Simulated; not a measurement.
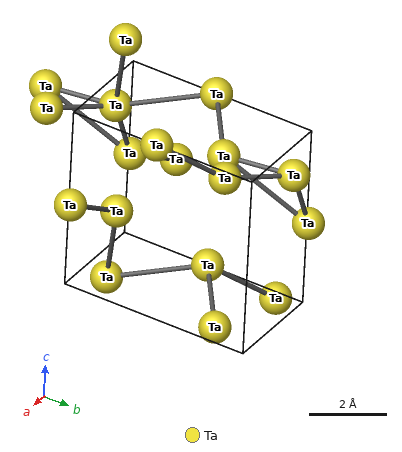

This is the input geometry for a relaxation of crystalline Ta (built on the random type) (coarse preliminary run). Style: ball-and-stick. Shown: the cell of the calculation, slightly off an axis.

Case: random cell without symmetry.

The calculation used DFT PBE, scalar-relativistic, plane waves, PAW.

The input:
```yaml
crystal:
  lattice:
    - [5.9607271358, 0.0, 0.0]
    - [2.5173186722, 5.5627470067, 0.0]
    - [-0.8913908763, -0.7456316608, 4.313139019]
  atoms:
    - { symbol: Ta, position: [0.3500854842, 0.576920146, 0.1491519783] }
    - { symbol: Ta, position: [0.7576236674, 0.1890290508, 0.4289917923] }
    - { symbol: Ta, position: [0.2014993629, 0.0722032809, 0.5494764607] }
    - { symbol: Ta, position: [0.6163794141, 0.7178258487, 0.9242911511] }
    - { symbol: Ta, position: [0.8672655251, 0.8089856078, 0.9057407704] }
    - { symbol: Ta, position: [0.4758415061, 0.0641248028, 0.9086598682] }
basis:
  ecutwfc: 420
kpoints:
  mp_grid: { grid: [4, 4, 4] }
hamiltonian:
  xc: pbe
scf:
  occupations: { method: gaussian, width: 0.1 }
  lower_state_search: "off"
output:
  forces: true
  stress: true
  eigenvalues: true
relax:
  adjacent_minimum: "off"
  f_tol: 0.04
  max_steps: 70
  cell: { stress_tol: 0.4 }
```

Q: What does the optimiser find from here?

A: The largest move relative to the cell is that of Ta2, 1.35 Å along [1 1 2]. The drawn cell changes as follows: a 5.961 → 5.544 Å (−7.0 %), b 6.106 → 6.727 Å (+10.2 %), c 4.467 → 3.235 Å (−27.6 %), α 103.6° → 90.0°, β 101.5° → 107.0°, γ 65.7° → 72.5°; the volume changes by −23.4 %. Some distances before and after: Ta1–Ta2 5.449 → 2.872 Å, Ta2–Ta3 5.234 → 2.878 Å, Ta1–Ta2 (another image) 5.217 → 2.871 Å, Ta1–Ta6 4.889 → 2.878 Å. New near contacts form: Ta1–Ta2 (5.22 → 2.87 Å), Ta1–Ta2 (5.45 → 2.87 Å), Ta1–Ta4 (3.58 → 2.87 Å), Ta1–Ta5 (4.47 → 2.88 Å). Near contacts open: Ta4–Ta6 (1.94 → 3.36 Å). Bond angles that change, for instance: Ta2–Ta3–Ta6 142.9° → 71.5°, Ta3–Ta2–Ta6 131.4° → 71.5°, Ta1–Ta6–Ta5 120.6° → 180.0°. The space group (tolerance 0.01 Å) goes from P1 (No. 1) to Immm (No. 71). The energy falls by 4622 meV per atom in 16 accepted moves (18 points after the start). The largest force component goes from 37 to 0.004 eV/Å. The pressure goes from 47.04 to 0.00 GPa. The line search rejected the trial step at point 16 of the run, counted from 0. At 1 point the geometry stayed and the basis and grid were re-selected for the new cell (energy shift of 1.5 meV per atom at most each time). The run took roughly 2.9 core-minutes on a shared host.

The structure at the end:

```
CELL_PARAMETERS angstrom
5.54149 -0.14386 -0.10686
2.20602 6.29534 0.86967
-0.88803 -0.12116 3.10835
ATOMIC_POSITIONS crystal
Ta 0.21142 0.48820 0.31105
Ta 0.87810 0.32148 0.64437
Ta 0.21149 0.98815 0.31107
Ta 0.54487 0.65484 0.97775
Ta 0.87811 0.82156 0.64438
Ta 0.54470 0.15485 0.97769
```

The end point in the same view:

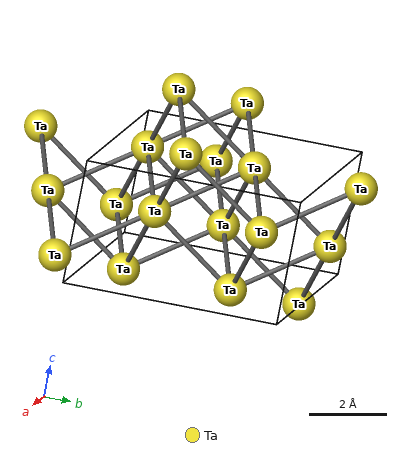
